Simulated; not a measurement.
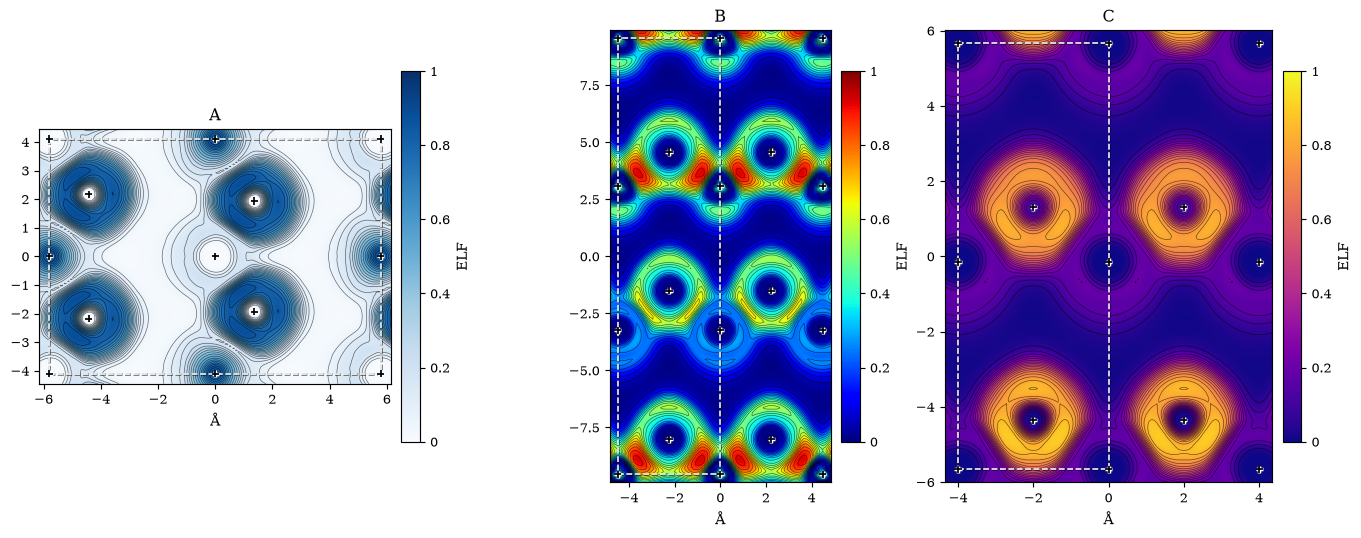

The ELF of 3 systems, each on a plane through atoms (crosses mark nuclei in the plane).

Computed with an electronic-structure code, DFT PBE, scalar-relativistic, plane waves, PAW.

System 1: Al2InSb3, the (100) plane of the conventional cell. Space group I-4m2; a structure generated by program, which may or may not match a known phase.

```
CELL_PARAMETERS angstrom
4.49075 0.00000 0.00000
0.00000 4.49075 0.00000
0.00000 0.00000 19.10919
ATOMIC_POSITIONS crystal
Al 0.50000 0.50000 0.16992
Al 0.00000 0.00000 0.66992
Al 0.00000 0.00000 0.33008
Al 0.50000 0.50000 0.83008
In 0.00000 0.00000 0.00000
In 0.50000 0.50000 0.50000
Sb 0.00000 0.50000 0.09091
Sb 0.50000 0.00000 0.59090
Sb 0.50000 0.00000 0.25000
Sb 0.00000 0.50000 0.75000
Sb 0.00000 0.50000 0.40910
Sb 0.50000 0.00000 0.90910
```

System 2: ZnCd3S4, the (110) plane of the conventional cell. Space group I-42m; a structure generated by program, which may or may not match a known phase.

```cif
data_structure
_symmetry_space_group_name_H-M 'P 1'
_symmetry_Int_Tables_number 1
_cell_length_a 5.8052
_cell_length_b 5.8052
_cell_length_c 11.5847
_cell_angle_alpha 90.000
_cell_angle_beta 90.000
_cell_angle_gamma 90.000
_cell_volume 390.40
loop_
_atom_site_label
_atom_site_type_symbol
_atom_site_fract_x
_atom_site_fract_y
_atom_site_fract_z
_atom_site_occupancy
Zn1 Zn 0.00000 0.00000 0.50000 1
Zn2 Zn 0.50000 0.50000 0.00000 1
Cd1 Cd 0.00000 0.50000 0.25000 1
Cd2 Cd 0.50000 0.00000 0.75000 1
Cd3 Cd 0.50000 0.00000 0.25000 1
Cd4 Cd 0.00000 0.50000 0.75000 1
Cd5 Cd 0.00000 0.00000 0.00000 1
Cd6 Cd 0.50000 0.50000 0.50000 1
S1 S 0.73523 0.26477 0.11859 1
S2 S 0.23523 0.76477 0.61859 1
S3 S 0.26477 0.73523 0.11859 1
S4 S 0.76477 0.23523 0.61859 1
S5 S 0.23523 0.23523 0.38141 1
S6 S 0.73523 0.73523 0.88141 1
S7 S 0.26477 0.26477 0.88141 1
S8 S 0.76477 0.76477 0.38141 1
```

System 3: Zn4Se3S, the (010) plane of the conventional cell. Space group P-4m2; a structure generated by program, which may or may not match a known phase.

```
Zn Se S
1.0
     4.00308    0.00000    0.00000
     0.00000    4.00308    0.00000
     0.00000    0.00000   11.31617
Zn Se S
4 3 1
Direct
  0.50000 0.00000 0.88484
  0.00000 0.50000 0.11516
  0.50000 0.00000 0.37156
  0.00000 0.50000 0.62844
  0.50000 0.50000 0.24342
  0.00000 0.00000 0.50000
  0.50000 0.50000 0.75658
  0.00000 0.00000 0.00000
```

Match each panel to its system.

Answer. Panel A is system 2, ZnCd3S4: the plane holds Zn, Cd and S. Zn–S (2.37 Å): the ELF peaks at about 0.90 in the valence shell of S, 0.9 Å from its nucleus, and is about 0.55 at the midpoint. Panel B is system 1, Al2InSb3: the plane holds Al, In and Sb. Al–Sb (2.72 Å): the ELF peaks at about 0.90 between the atoms; localised, covalent bonding. Panel C is system 3, Zn4Se3S: the plane holds Zn, Se and S. Zn–S (2.39 Å): the ELF peaks at about 0.90 in the valence shell of S, 0.8 Å from its nucleus, and is about 0.55 at the midpoint.

Wall-clock times: PBE cell relaxation (2 runs, 8 atoms), 15 to 30 s each; PBE single point (6 atoms), 94 s. They ran on 4 threads of Intel Xeon 6975P-C (Granite Rapids) or Intel Xeon Platinum 8259CL (Skylake/Cascade Lake). Launch command: `dft run input.yaml --threads 4 --pin off --max-ram 8192MiB --backend cpu --events-out ev --progress --plain --runs-dir out`. Each time covers all that its run computed. The hosts were shared, and the program was a development build.
